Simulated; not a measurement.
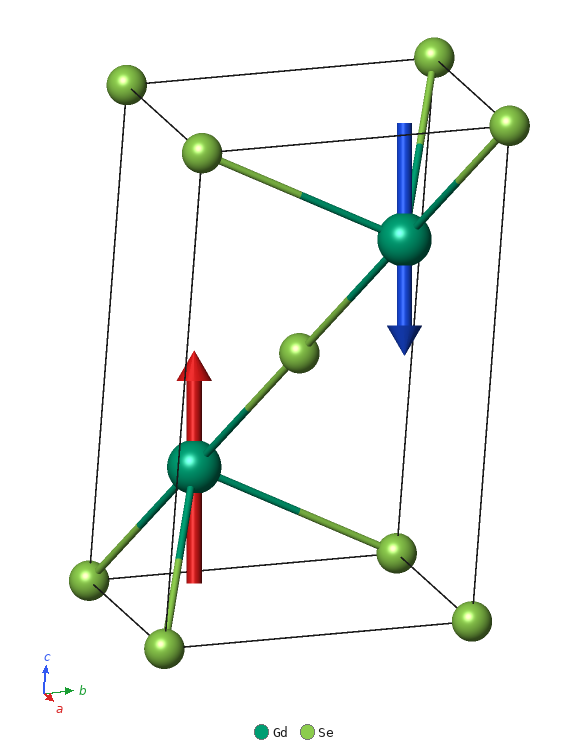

Structure drawing (ball-and-stick), viewed slightly off an axis. The wireframe shows the cell (the run's own, in a reduced setting). Arrows are the site magnetic moments above 0.25 μB (those induced on non-metal atoms are left out); longer means larger, and red and blue are up and down (without spin-orbit coupling the axis itself is arbitrary).

This is the state reached for GdSe. Computational set-up: DFT r2SCAN, scalar-relativistic, plane waves, PAW, plane waves up to 500 eV, k-points about 0.19 Å⁻¹ apart, Gaussian smearing of 0.05 eV, collinear spins.

Name the magnetic order and give the moments.

Antiferromagnetic (within this cell). Site moments: 1 Gd +7.1 μB and 1 Gd −7.1 μB. The net spin moment of the whole cell is 0.0 μB.

Its origin is a structure type known for this compound. The cell was then strained or its atoms displaced on purpose. It was relaxed at fixed volume with the program, DFT r2SCAN, scalar-relativistic, plane waves, PAW.

A run of the r2SCAN fixed-volume relaxation behind this (4 atoms in its input) needed 68 s on 2 threads of Intel Xeon Platinum 8488C (Sapphire Rapids), with a peak memory of 1.1 GiB. The host was shared with other jobs. The program was a development build.
